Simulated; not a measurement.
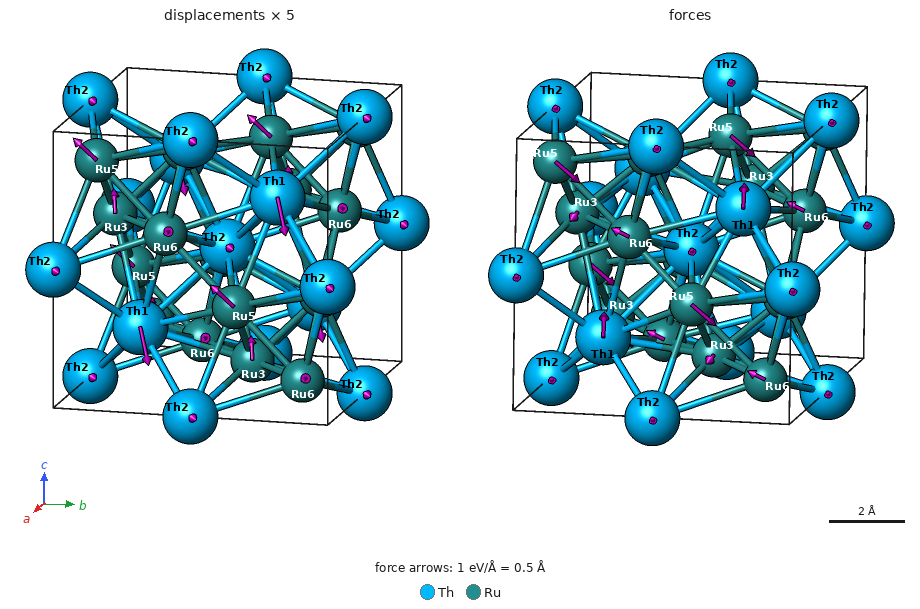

Left: solid ThRu₂ (built on the MgCu2 type), with purple arrows for the displacements applied to it (without the part that the change of the cell carries along). Right: the displaced structure with the computed forces. Besides, the cell is strained by +1.3 % along [1 −2 −1], +1.0 % along [2 1 0], −2.4 % roughly along [−1 1 −3] (volume −0.2 %). The picture is a ball-and-stick view of the conventional cell (4 times the calculation's cell), seen slightly off an axis. Lengths and directions refer to the drawn axes.

Theory: DFT PBE, scalar-relativistic, plane waves, PAW. Set-up: plane-wave cutoff 420 eV; k-point mesh 8 × 8 × 8; occupations gaussian; smearing width 0.05 eV; no spin polarisation.

**How do the forces relate to the distortion?**

Atoms are displaced by up to 0.25 Å (root mean square over those that move 0.16 Å) relative to the cell. No relaxation follows. Some distances before and after: Ru–Th 3.179 → 2.944 to 3.505 Å, Ru–Ru 2.711 → 2.492 to 2.908 Å, Th–Th 3.321 → 3.139 to 3.491 Å. The space group (tolerance 0.01 Å) goes from Fd-3m (No. 227) to P1 (No. 1). It costs 77.5 meV per atom. Pressure: 0.0 GPa before, 3.4 GPa after. The principal stresses (compression positive) are 4.4 GPa along [1 3 −2], 3.4 GPa along [3 1 3], 2.4 GPa roughly along [1 −1 −1]. The largest forces, 1.8 eV/Å, act on Th and Ru. The forces mostly point back along the displacements (cosine −0.80). Both are metals.

Run times: of two timed runs behind this (PBE single point; inputs of 6 atoms), the shorter needed 2.1 s of wall time and the longer 29 s, on 4 threads of Arm Neoverse V2. Launch command: `dft run input.yaml --threads 4 --pin off --max-ram 8192MiB --backend cpu --events-out ev --progress --plain --runs-dir out`. The hosts were shared with other jobs. The program was a development build.
